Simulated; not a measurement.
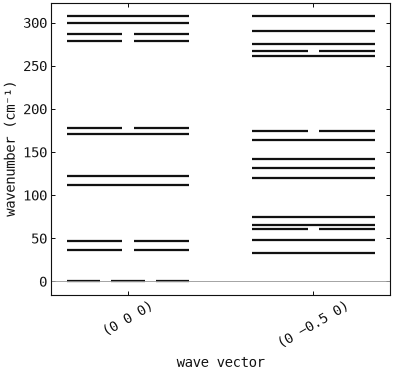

Phonon frequencies at several wave vectors (in fractions of the reciprocal vectors of the given cell) for Al₂InSb₃, space group P3m1 (No. 156) (cell built by us, not taken from a database). Imaginary frequencies are drawn as negative.

No frequency is imaginary, so the structure is stable to these displacements at the wave vectors computed. The highest mode among the wave vectors computed lies at 307.7 cm⁻¹, at (0 −0.5 0) (at the zone centre itself the field of polar modes is left out).

Computed with an electronic-structure code: harmonic phonon frequencies at the irreducible points of a q mesh with atoms at rest in the given cell, q in fractions of the reciprocal cell vectors, no long-range term at q = 0, imaginary frequencies are negative, the first points where there are many; plane waves with PAW datasets. Level: PBE, no spin polarisation.

| setting | value |
| --- | --- |
| wave cutoff | 420 eV |
| k mesh | 12×12×4 |
| occupations | fixed |
| pressure | 0 GPa |
| phonon method | linear response |
| q mesh | 2×2×1 |

Structure:
```xyz
6
Lattice="4.4939 0.0000 0.0000 -2.2470 3.8918 0.0000 0.0000 0.0000 11.0270" Properties=species:S:1:pos:R:3 pbc="T T T"
Al    0.0000    2.5946    4.5324
Al    2.2470    1.2973    0.9734
In    0.0000    0.0000    8.2884
Sb    0.0000    0.0000    0.1231
Sb    0.0000    2.5946    7.2172
Sb    2.2470    1.2973    3.6763
```

Note: a crossing between the sampled k points may be missed; response not fully shown to be converged on the k mesh.

The PBE phonon run behind this needed 24 min of wall time on 4 threads of Arm Neoverse V2, with a peak memory of 5.1 GiB. The command was `dft run input.yaml --threads 4 --pin off --max-ram 8192MiB --backend cpu --events-out ev --progress --plain --runs-dir out`. The host was shared, so the time is rough. The program was a development build.
